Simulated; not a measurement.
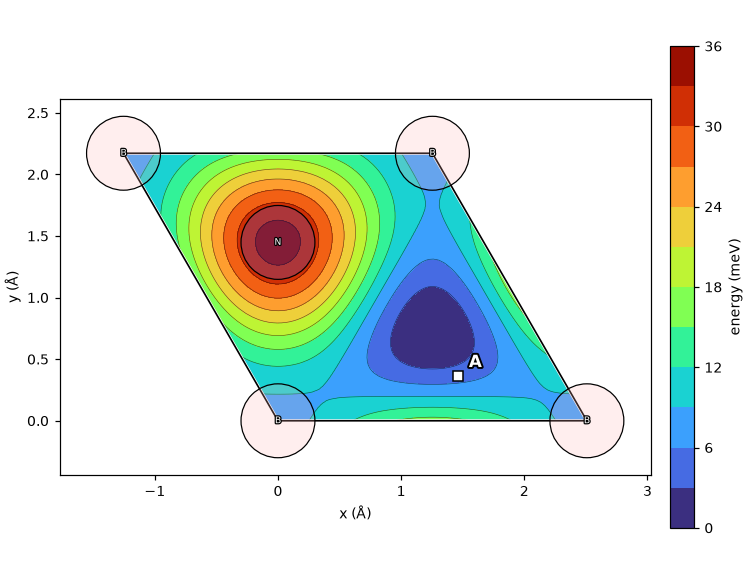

CO on a two-dimensional sheet of BN of the honeycomb type (8 atoms of substrate and one adsorbate in a 2 × 2 cell). 
- CO (O end down) is moved over the surface cell at a fixed height above a rigid substrate; the origin of the map has the adsorbate above B1; the height is held at 2.90 Å.
- Places are given modulo a cell vector. The map is drawn in real space over the plane of the surface.
- Grid: 6 × 6 points; 10 points were computed and 26 follow by symmetry.
- Places are given in fractions of the 1 × 1 surface cell.
- Energies: meV, counted from the lowest grid point.
- At a fixed height the lowest place need not be the adsorption site.
- Level of theory: DFT PBE+D3(BJ), scalar-relativistic, plane waves, PAW. Settings: cutoff 420 eV, k-mesh 6×6×1, gaussian smearing 0.05 eV, no spin polarisation.

The picture shows filled contours, labelled circles for the atoms of the top layer, the outline of one cell of the plane, the point A. Between grid points the surface is interpolated.

Q: Which way does the force act at A, and how strong is it?

A: A, at (4/6, 1/6) of the cell vectors, is not a stationary point. The computed force is 0.022 eV/Å in the plane, pointing up in the picture (components −0.004 and 0.021 eV/Å).

PAW datasets: the set soft_1.

The run behind this (10 atoms in its input) took 2.8 min of wall time on one thread of Arm Neoverse V2. Command: `dft run input.yaml --threads 1 --pin off --max-ram 3072MiB --backend cpu --events-out ev --progress --plain --runs-dir out`. The host was shared with other jobs. The program was a development build.
